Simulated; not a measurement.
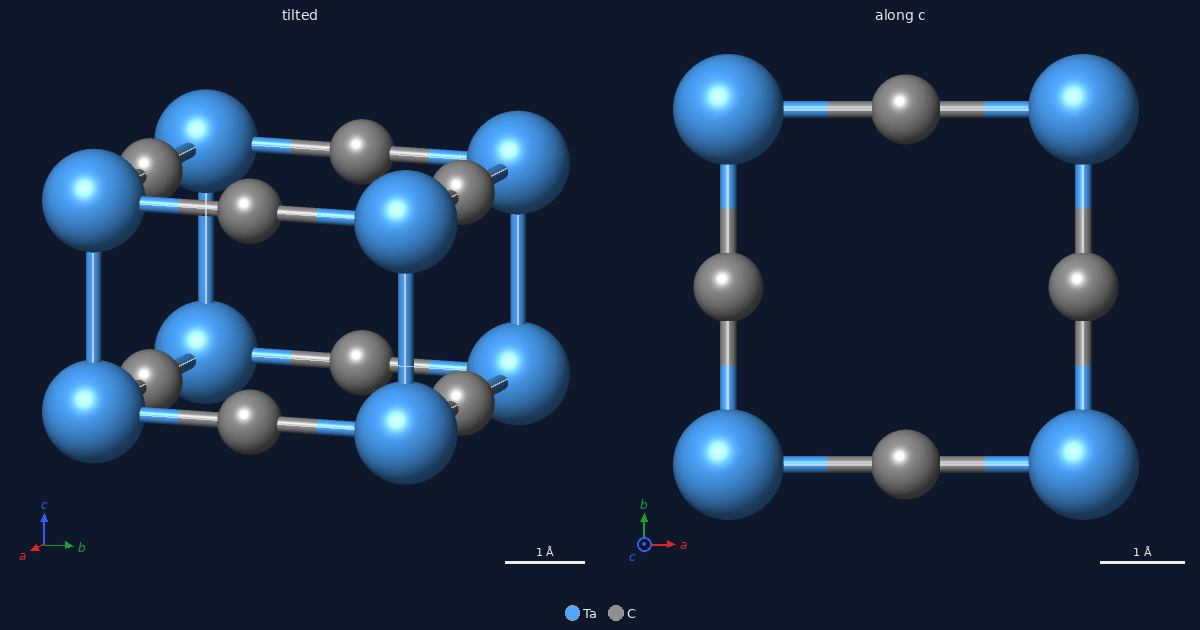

A ball-and-stick picture of a crystal structure, seen slightly off an axis and along the c axis. Lines trace the edges of the conventional unit cell. Cell: a = 4.24 Å, b = 4.24 Å, c = 2.75 Å, α = 90.00°, β = 90.00°, γ = 90.00°.

The cell started as a random cell made by a generator, so it need not be a real form of the compound. Earlier steps of the study may have refined or changed the cell and positions. A calculation with the program used it as input.

### Describe the crystal.

Chemical formula TaC2. Its lattice is primitive tetragonal, its space group P4/mmm (No. 123). The cell comprises 1 formula unit: 1 Ta, 2 C. The Ta atoms are each bonded to four C and two Ta in a distorted octahedral arrangement (about 2.1 Å to C, 2.7 Å to Ta). About every C there are two Ta in a linear arrangement at about 2.1 Å. The bonds build a three-dimensional framework.

The calculation used DFT PBE, scalar-relativistic, plane waves, PAW, with wavefunction cutoff 420 eV, k-point mesh 12×12×16, Gaussian smearing of 0.1 eV, no spin polarisation.

### Does it come out as a metal, or with a gap?

No gap: in this calculation bands cross the Fermi level.

### State the Bader charges by element.

Ta +1.52 e; C -0.76 e.

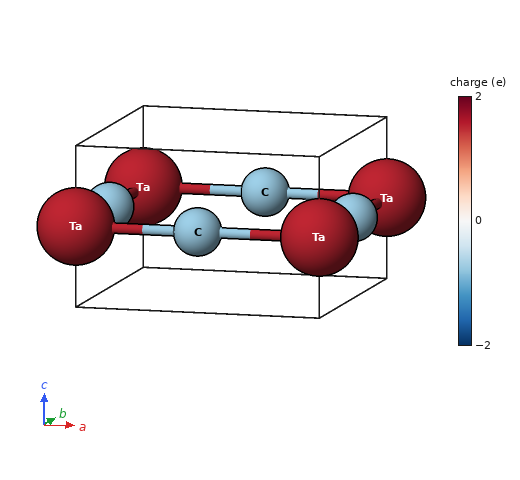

The atoms coloured by those charges. The run's cell of 3 atoms is drawn, so axes and origin can differ from the first picture.

### Can this geometry be taken as optimised?

Yes. All forces vanish to within 0.01 eV/Å. The pressure is 0.0 GPa, close to zero.

Timing: the PBE single point behind this (3 atoms in its input) took 48 s of wall time on one thread of Intel Xeon Platinum 8488C (Sapphire Rapids), with a peak memory of 0.56 GiB. The command was `dft run input.yaml --threads 1 --pin off --max-ram 2560MiB --backend cpu --events-out ev --progress --plain --runs-dir out`. The host was shared, and the program was a development build.
